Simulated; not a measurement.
Nudged elastic band, with input and output: CoB9N9

CoB9N9 (slab, 19 atoms in the cell), set up with DFT PBE-D3(BJ), scalar-relativistic, plane waves, PAW, PAW set soft_1.

One setting was made poor on purpose. It belongs to a series of runs on one base structure; here: an input spoilt on purpose.

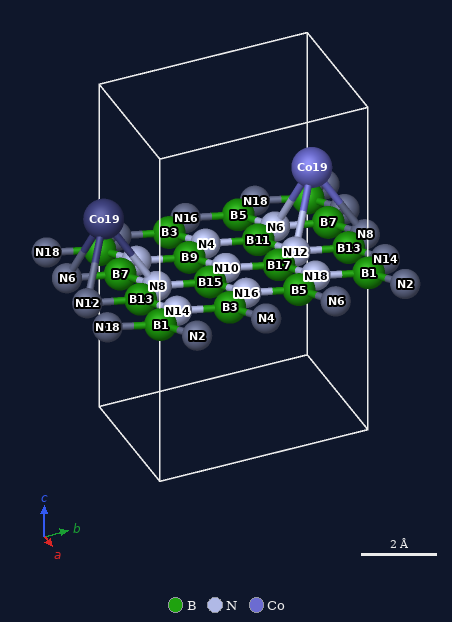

**Figure 1.** The starting structure (ball-and-stick view of the cell of the calculation, with the vacuum cut short, seen slightly off an axis; neighbours outside the cell are drawn fainter; atoms are numbered from 1 in the order of the input). An atom can appear more than once, as a periodic image.

Input
```yaml
crystal:
  lattice:
    - [7.53, 0.0, 0.0]
    - [-3.765, 6.521171, 0.0]
    - [0.0, 0.0, 12.0]
  atoms:
    - { symbol: B, position: [0.00834342, 0.00092671, 0.08372708] }
    - { symbol: "N", position: [0.22991935, 0.11224464, 0.08304235] }
    - { symbol: B, position: [0.00834363, 0.33382198, 0.08372125] }
    - { symbol: "N", position: [0.22992075, 0.44408287, 0.0830399] }
    - { symbol: B, position: [0.00690249, 0.66665311, 0.08468622] }
    - { symbol: "N", position: [0.22995062, 0.77817749, 0.08275254] }
    - { symbol: B, position: [0.34049915, 0.00166282, 0.08466078] }
    - { symbol: "N", position: [0.56398301, 0.11221737, 0.08267147] }
    - { symbol: B, position: [0.34123708, 0.33382144, 0.08370915] }
    - { symbol: "N", position: [0.56377124, 0.44508853, 0.08465017] }
    - { symbol: B, position: [0.34049918, 0.66524232, 0.08464866] }
    - { symbol: "N", position: [0.56398303, 0.77817068, 0.0826632] }
    - { symbol: B, position: [0.67692863, 0.00166694, 0.08465785] }
    - { symbol: "N", position: [0.89809389, 0.11224943, 0.08303152] }
    - { symbol: B, position: [0.67551131, 0.33526551, 0.08463443] }
    - { symbol: "N", position: [0.89707489, 0.44508731, 0.08468495] }
    - { symbol: B, position: [0.67551385, 0.66665259, 0.08463439] }
    - { symbol: "N", position: [0.89707717, 0.77839284, 0.08468955] }
    - { symbol: Co, position: [0.45321801, 0.88981802, 0.24469394], spin: 2.11 }
magnetization:
  spin_polarized: true
basis:
  ecutwfc: 420.0
kpoints:
  mp_grid: { grid: [2, 2, 1] }
hamiltonian:
  xc: pbe
  dispersion: d3bj
  pseudopotentials: { kind: paw, paw: { folder: soft_1 } }
scf:
  occupations: { method: fermi_dirac, width: 0.02 }
  lower_state_search: "off"
  max_iter: 99
neb:
  images: 5
  f_tol: 0.05
  initial_path: idpp
  max_iterations: 8
  spring: -5.0
  final_atoms:
    - { symbol: B, position: [0.00884719, -1.406e-05, 0.08463439] }
    - { symbol: "N", position: [0.23041051, 0.11172619, 0.08468955] }
    - { symbol: B, position: [0.01026197, 0.33500029, 0.08465785] }
    - { symbol: "N", position: [0.23142723, 0.44558278, 0.08303152] }
    - { symbol: B, position: [0.00884465, 0.66859886, 0.08463443] }
    - { symbol: "N", position: [0.23040823, 0.77842066, 0.08468495] }
    - { symbol: B, position: [0.34023583, -1.354e-05, 0.08468622] }
    - { symbol: "N", position: [0.56328396, 0.11151084, 0.08275254] }
    - { symbol: B, position: [0.34167676, 0.33426006, 0.08372708] }
    - { symbol: "N", position: [0.56325269, 0.44557799, 0.08304235] }
    - { symbol: B, position: [0.34167697, 0.66715533, 0.08372125] }
    - { symbol: "N", position: [0.56325409, 0.77741622, 0.0830399] }
    - { symbol: B, position: [0.67383252, -0.00142433, 0.08464866] }
    - { symbol: "N", position: [0.89731637, 0.11150403, 0.0826632] }
    - { symbol: B, position: [0.67383249, 0.33499617, 0.08466078] }
    - { symbol: "N", position: [0.89731635, 0.44555072, 0.08267147] }
    - { symbol: B, position: [0.67457042, 0.66715479, 0.08370915] }
    - { symbol: "N", position: [0.89710458, 0.77842188, 0.08465017] }
    - { symbol: Co, position: [0.78655135, 1.22315137, 0.24469394] }
  order_check: true
```

Machine: 2 threads of Arm Neoverse V2, 24 GiB of memory available, shared host.

Launched with:
```bash
dft run input.yaml --threads 2 --pin off --max-ram 5120MiB --backend cpu --events-out ev --progress --plain --runs-dir out
```

Output
```
Error: invalid value for `neb.spring`: must be finite and > 0; got -5 eV/Å²
```

Outcome

```tsv
quantity	value
outcome	refused by the program
```

Diagnosis

The program refused the input: “invalid value for `neb.spring`: must be finite and > 0; got -5 eV/Å²” A deliberately poor setting: bad input.

Time and hardware: the PBE-D3(BJ) path search behind this (19 atoms in its input) lasted 0.02 s of wall time on 2 threads of Arm Neoverse V2. The machine was shared, so the time is rough. The program was a development build.
